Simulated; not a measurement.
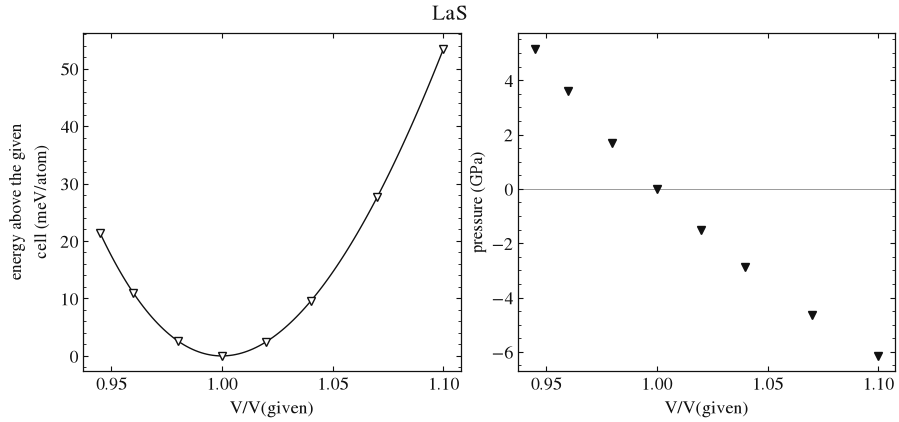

The plot gives the computed energy above the given cell and pressure against V/V(given) for LaS, space group Fm-3m (No. 225) (cell built by us, not taken from a database).

Structure:
```
CELL_PARAMETERS angstrom
0.00000 2.94118 2.94118
2.94118 0.00000 2.94118
2.94118 2.94118 0.00000
ATOMIC_POSITIONS crystal
La 0.50000 0.50000 0.50000
S 0.00000 0.00000 0.00000
```

Computed with an electronic-structure code: plane-wave density functional theory, PAW datasets, Gaussian smearing 0.05 eV: equation of state, the given cell scaled in volume with shape and atoms relaxed at each volume (as far as symmetry leaves them free); third-order Birch-Murnaghan fit. Level: PBE, no spin polarisation.

```
     setting     value
     PAW set    soft_2
 wave cutoff    420 eV
      k mesh  10×10×10
symmetry use  detected
```

V(given) is 25.44 Å³/atom.

How stiff is the solid, and where is its volume at rest?

A third-order Birch–Murnaghan fit gives V0 = 25.44 Å³/atom, B0 = 80.2 GPa and B′ = 4.6.

How does the pressure vary with V/V(given)?

It falls from 5.2 GPa at V/V(given) 0.945 to −6.2 GPa at 1.100, and changes sign near 1.000.

Is there a gap?

No, the levels on the k mesh show a metal at every point.

Timing: 8 of the runs behind this (PBE single point; inputs of 2 atoms) took 1.9 to 13 s of wall time each (median 2.4 s), on 2 threads of Arm Neoverse N1. Launch command: `dft run input.yaml --threads 2 --pin off --max-ram 3072MiB --backend cpu --events-out ev --progress --plain --runs-dir out`. The hosts were shared, and the program was a development build.
